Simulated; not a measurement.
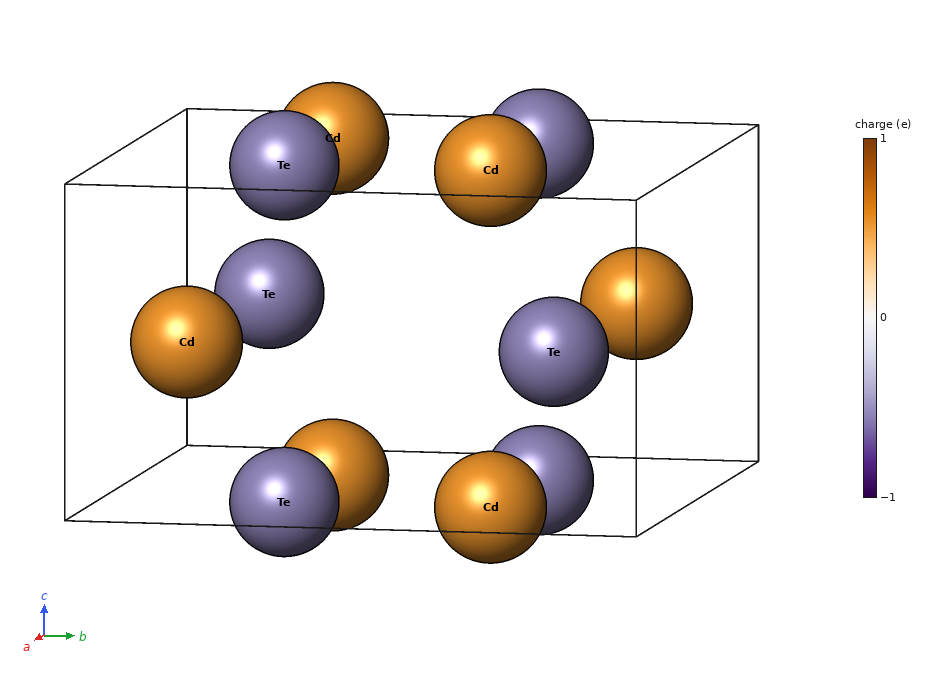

This spheres-only model is shown slightly off an axis. The wireframe shows the simulation cell. The atoms of this CdTe cell are coloured by their Bader charge.

Run with an electronic-structure code, DFT PBE, scalar-relativistic, plane waves, PAW and these settings: a 420 eV plane-wave basis, k-point mesh 4×4×6, Gaussian smearing of 0.02 eV, no spin polarisation.

### Which atoms are positive and which negative?

Most positive: Cd; most negative: Te. Charges: about Cd +0.5 e; Te -0.5 e.

Source of the structure: a structure type filled with these elements by a generator (whether the compound takes this form wasn't checked). Earlier steps of the study may have refined or changed the cell and positions. It went into a calculation with the program.

Cost: the PBE single point behind this (8 atoms in its input) needed 62 s of wall time on 4 threads of Arm Neoverse V2, with a peak memory of 2.1 GiB. The host was shared with other jobs. The program was a development build.
